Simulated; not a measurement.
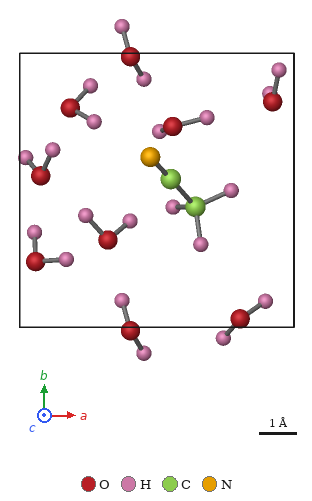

Starting frame of a dynamics run of a periodic cell with 8 H2O + 1 CH3CN at 0.723 g/cm³. A ball-and-stick model of the simulation cell, seen along the c axis.

Computed with an electronic-structure code, DFT PBE, scalar-relativistic, plane waves, PAW.

Input
```yaml
accuracy: low
crystal:
  lattice:
    - [7.519063, 0.0, 0.0]
    - [0.0, 7.519063, 0.0]
    - [0.0, 0.0, 7.519063]
  atoms:
    - { symbol: O, position: [0.18387216, 0.80090367, 0.77633228] }
    - { symbol: H, position: [0.27076834, 0.75045913, 0.85933024] }
    - { symbol: H, position: [0.25747505, 0.88158659, 0.70001973] }
    - { symbol: O, position: [0.05736407, 0.24022969, 0.76927036] }
    - { symbol: H, position: [0.16932385, 0.2482254, 0.83414775] }
    - { symbol: H, position: [0.05325024, 0.34689634, 0.69382298] }
    - { symbol: O, position: [0.07590938, 0.55314301, 0.54851487] }
    - { symbol: H, position: [0.11971383, 0.64808222, 0.63384798] }
    - { symbol: H, position: [0.02089413, 0.61964245, 0.45113123] }
    - { symbol: O, position: [0.40341312, 0.98785115, 0.56120282] }
    - { symbol: H, position: [0.37234786, 1.09818412, 0.49796816] }
    - { symbol: H, position: [0.45246128, 0.90584889, 0.47043365] }
    - { symbol: O, position: [0.80359299, 0.03144527, 0.95146389] }
    - { symbol: H, position: [0.89570095, 0.09543001, 0.88272664] }
    - { symbol: H, position: [0.74225927, -0.03907417, 0.86092782] }
    - { symbol: O, position: [0.55751579, 0.73317179, 0.33684234] }
    - { symbol: H, position: [0.68257176, 0.76551558, 0.31509296] }
    - { symbol: H, position: [0.50986849, 0.71494984, 0.21718052] }
    - { symbol: O, position: [0.32102292, 0.3190391, 0.38916926] }
    - { symbol: H, position: [0.24005076, 0.40844873, 0.44218001] }
    - { symbol: H, position: [0.40190903, 0.38823654, 0.3159588] }
    - { symbol: O, position: [0.92216286, 0.82342938, 0.26953996] }
    - { symbol: H, position: [0.94554107, 0.93924091, 0.32363655] }
    - { symbol: H, position: [0.91184576, 0.85349471, 0.1400386] }
    - { symbol: C, position: [0.64051928, 0.44016702, 0.72594667] }
    - { symbol: C, position: [0.55058265, 0.54136651, 0.86186308] }
    - { symbol: "N", position: [0.47587638, 0.62156332, 0.97091504] }
    - { symbol: H, position: [0.55904684, 0.43904183, 0.60383168] }
    - { symbol: H, position: [0.77100627, 0.49962767, 0.69592715] }
    - { symbol: H, position: [0.66000533, 0.30285241, 0.77342737] }
basis:
  ecutwfc: 420.0
kpoints:
  mp_grid: { grid: [1, 1, 1] }
hamiltonian:
  xc: pbe
scf:
  occupations: { method: fermi_dirac, width: 0.05 }
  lower_state_search: "off"
md:
  timestep: 0.5
  n_steps: 300
  ensemble: nvt_langevin
  temperature: 250.0
  initial_velocities: maxwell_boltzmann
  seed: 774608
  friction: 0.02
```

Run as
```bash
dft run input.yaml --threads 1 --pin off --max-ram 3072MiB --backend cpu --events-out ev --progress --plain --runs-dir out
```

Q: What does the trajectory do?

A: The mean temperature in the second half is 267 K (standard deviation 23 K). The potential energy still changes at the end, so equilibrium isn't shown. The potential energy in the second half lies on average 25.6 meV per atom above the first frame. Root-mean-square distances from the starting positions over the second half, with the common drift of all atoms taken out: N 0.51 Å, H 0.46 Å, O 0.40 Å, C 0.33 Å. The heavy atoms stay within a fraction of a molecule's size of their starting places; so short a run doesn't tell a liquid from a solid.

Along the run (each row but the first and the last is the mean over the interval that it begins):

```
time (fs)  potential energy (meV/atom)  T (K)
      0.0                          0.0    242
     15.0                         19.7    196
     30.0                         22.7    189
     45.0                         22.0    212
     60.0                         23.1    215
     75.0                         20.4    269
     90.0                         24.4    261
    105.0                         24.9    293
    120.0                         29.8    253
    135.0                         28.3    259
    150.0                         21.6    253
```

The paths of the atoms:

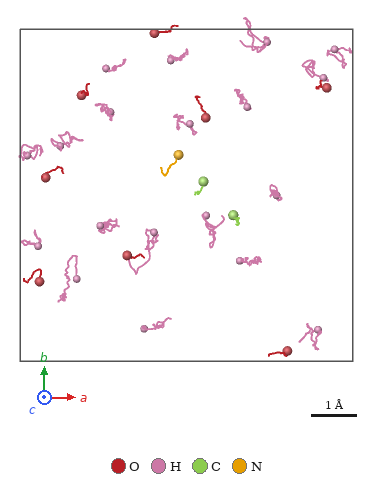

Limits of the set-up: the program's low-accuracy preset was used; the periodic images lie only 7.5 Å apart, so the values are limited by the cell's size.

Cost: 7.8 min on 1 thread of Intel(R) Xeon(R) Platinum 8488C (Sapphire Rapids), on a shared host, peak memory 0.5 GiB.
